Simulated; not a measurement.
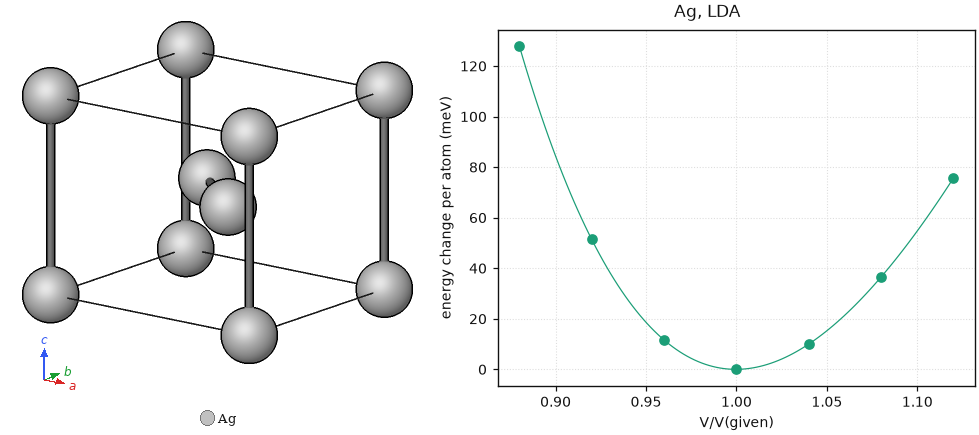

Plotted: energy change per atom against V/V(given) for Ag, space group P6/mmm (No. 191). The conventional cell is drawn beside the plot.

Starting cell:
```xyz
3
Lattice="4.5559 0.0000 0.0000 -2.2780 3.9456 0.0000 0.0000 0.0000 2.7285" Properties=species:S:1:pos:R:3 pbc="T T T"
Ag    0.0000    0.0000    0.0000
Ag    0.0000    2.6304    1.3643
Ag    2.2780    1.3152    1.3643
```

Calculation: plane-wave DFT, scalar-relativistic PAW made under PBE with cores redone for the functional, no dispersion; the given relaxed cell is scaled uniformly, energy at zero smearing counts from the unscaled cell, pressure at the given Fermi-Dirac smearing is positive in compression. Level: LDA, no spin polarisation.

| setting | value |
| --- | --- |
| wave cutoff | 420 eV |
| smearing width | 0.1 eV |
| k mesh | 9×9×13 |

V(given) is 16.35 Å³/atom.

This calculation gives: equilibrium volume 16.34 Å³/atom and bulk modulus 132 GPa.

Now the level changes from LDA to BLYP, each curve being scaled from that level's own relaxed cell. The second calculation uses k mesh 9×9×12. Predict the effect.

The equilibrium volume rises from 16.34 to 19.71 Å³/atom (+21 %) and the bulk modulus falls from 132 to 65 GPa (−51 %). As usual, the local density approximation binds more tightly than this gradient-corrected functional.

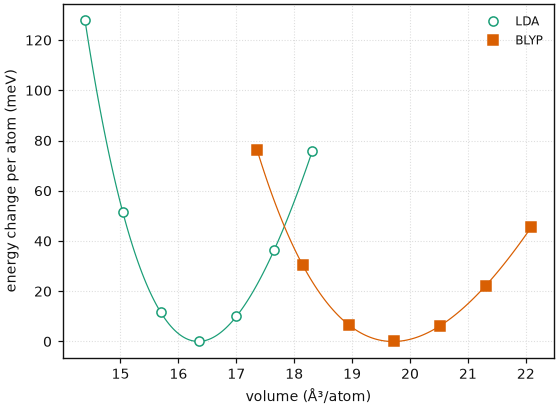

The two results together.

V0 and the bulk modulus come from third-order Birch–Murnaghan fits.

Cost: 14 timed runs behind this (inputs of 3 atoms) took 2.2 to 6.5 s of wall time each (median 3.3 s), on 2 threads of Arm Neoverse V2. The hosts were shared, and the program was a development build.
